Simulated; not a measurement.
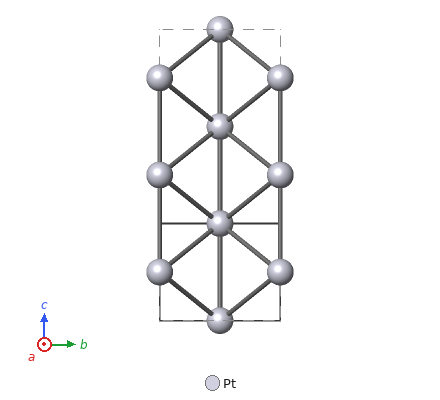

The structure, seen along [100]; the drawing may span several cells.

Given this structure, coordinates from a relaxation with DFT PBE, scalar-relativistic, plane waves, PAW; the starting structure was generated, so it need not be a known form of this composition, written in its standard cell:

```xyz
2
Lattice="3.4007 0.0000 0.0000 0.0000 3.4007 0.0000 0.0000 0.0000 2.7358" Properties=species:S:1:pos:R:3 pbc="T T T"
Pt    0.0000    0.0000    1.3679
Pt    1.7003    1.7003    0.0000
```

What does the kinematic electron diffraction pattern along [100] look like at 200 kV (B = 1 Å²)?

Answer. The spots form a centred rectangular net with both shortest vectors at d = 2.13 Å, 77.6° apart. They are 0 1 1 and 0 -1 1. The pattern has symmetry 2mm. The lattice centring (I) removes all reflections that break h + k + l = 2n.

Strongest reflections with d > 0.80 Å, one of each family (|F|² from tabulated Gaussian fits of the electron scattering factors, times a small damping for the curvature of the Ewald sphere):

```json
{"hkl": "0 1 1", "d (Å)": "2.132", "I (strongest = 100)": "100"}
{"hkl": "0 2 0", "d (Å)": "1.700", "I (strongest = 100)": "66"}
{"hkl": "0 0 2", "d (Å)": "1.368", "I (strongest = 100)": "40"}
{"hkl": "0 2 2", "d (Å)": "1.066", "I (strongest = 100)": "19"}
{"hkl": "0 3 1", "d (Å)": "1.047", "I (strongest = 100)": "18"}
{"hkl": "0 1 3", "d (Å)": "0.881", "I (strongest = 100)": "10"}
```

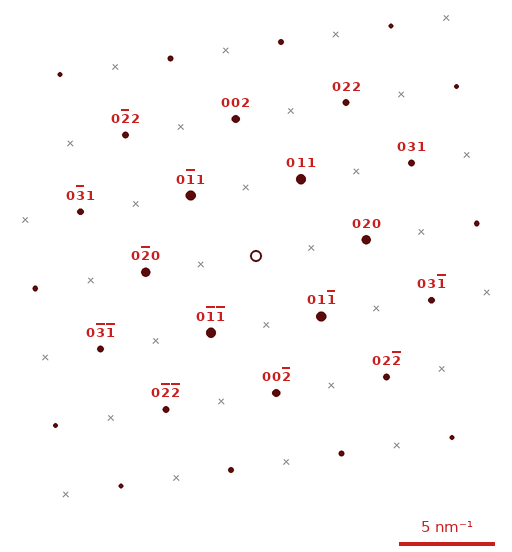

Calculated pattern, seen from the source side with [100] pointing towards the source; crosses mark the places of extinct reflections.

Time and hardware: the PBE cell relaxation behind this took 2.5 min (wall time) on one thread (processor not recorded). The program was a development build.
